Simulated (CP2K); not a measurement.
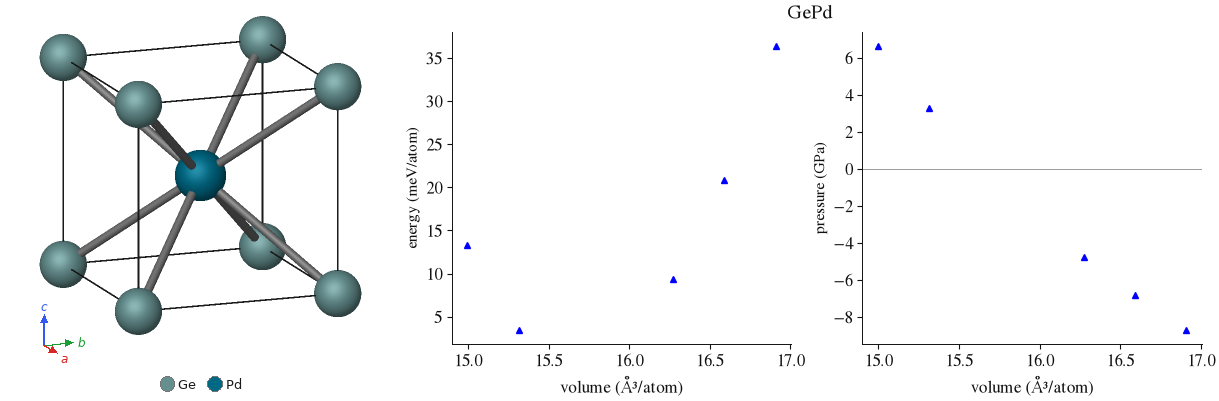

The figure shows the energy and pressure against volume for GePd, space group Pm-3m (No. 221) (cell built by us, not taken from a database). The conventional cell is drawn beside the plot.

Cell as given: a = 3.172 Å, b = 3.172 Å, c = 3.172 Å, α = 90.00°, β = 90.00°, γ = 90.00°; 2 atoms.

Method: DFT in Gaussian orbitals with a plane-wave density, no spin polarisation; energies at scaled volumes of the given cell, shape and fractions fixed, counted from the fit's minimum, third-order Birch-Murnaghan fit (CP2K 2026.2). Level: PBEsol.

- k mesh: 8×8×8
- occupations: Fermi–Dirac
- smearing width: 0.1 eV
- potentials: GTH PBE with UZH TZVP basis
- density cutoff: 6803 eV
- program settings: ngrids 4, basis sets Ge TZVP-MOLOPT-PBE-GTH-q4, basis sets Pd TZVP-MOLOPT-PBE-GTH-q18, cutoff ry 500 Ry, rel cutoff ry 60 Ry

The points at volume 15.63 Å³/atom and 15.95 Å³/atom are left out of the plot. What values does the calculation give there?

| volume (Å³/atom) | energy (meV/atom) | pressure (GPa) |
| --- | --- | --- |
| 15.63 | 0.03 | 0.27 |
| 15.95 | 2.18 | −2.39 |

Run time: the PBEsol equation of state behind this (2 atoms in its input) took 3.5 min on one thread of Arm Neoverse V1. The host was shared with other jobs.
